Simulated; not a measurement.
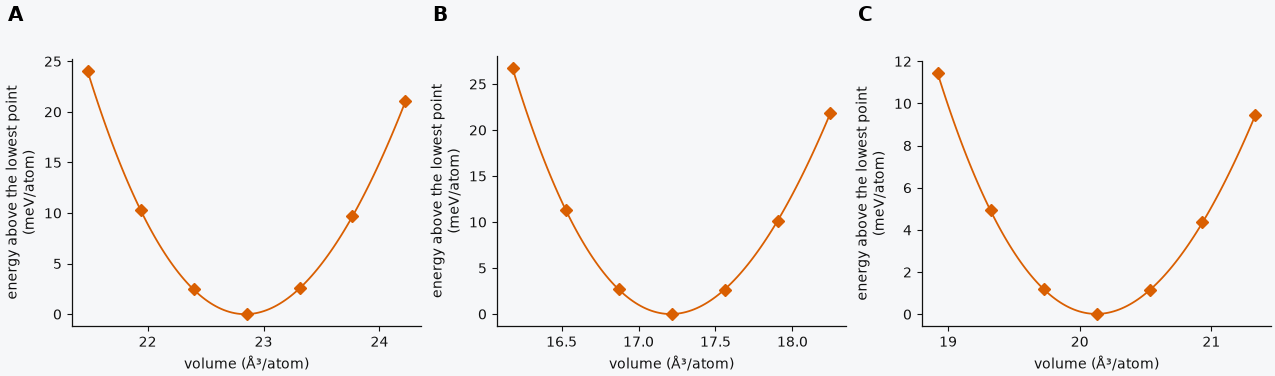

Each panel shows the energy above the lowest point against volume for one of these solids: Ga, Pm-3m (No. 221); LaO, Fm-3m (No. 225); Zr, Im-3m (No. 229).

How it was computed, with a development build: equation of state of a cubic crystal from periodic Kohn-Sham density functional theory without spin, third-order Birch-Murnaghan fit to the free energies; pressure corrected for the finite basis. Level: PBE.

**Which panel belongs to which solid?**

A is Zr (energy above the lowest point from 0.0 meV/atom to 24.0 meV/atom, V0 22.84 Å³/atom, B0 87.4 GPa); B is LaO (energy above the lowest point from 0.0 meV/atom to 26.7 meV/atom, V0 17.21 Å³/atom, B0 125 GPa); C is Ga (energy above the lowest point from 0.0 meV/atom to 11.4 meV/atom, V0 20.13 Å³/atom, B0 45.8 GPa).

For Ga, limits of the calculation: cubic model structure, not the ambient form; modest k-mesh, values are not fully converged in k.

For LaO, limits of the calculation: modest k-mesh, values are not fully converged in k.

For Zr, limits of the calculation: cubic model structure, not the ambient form.
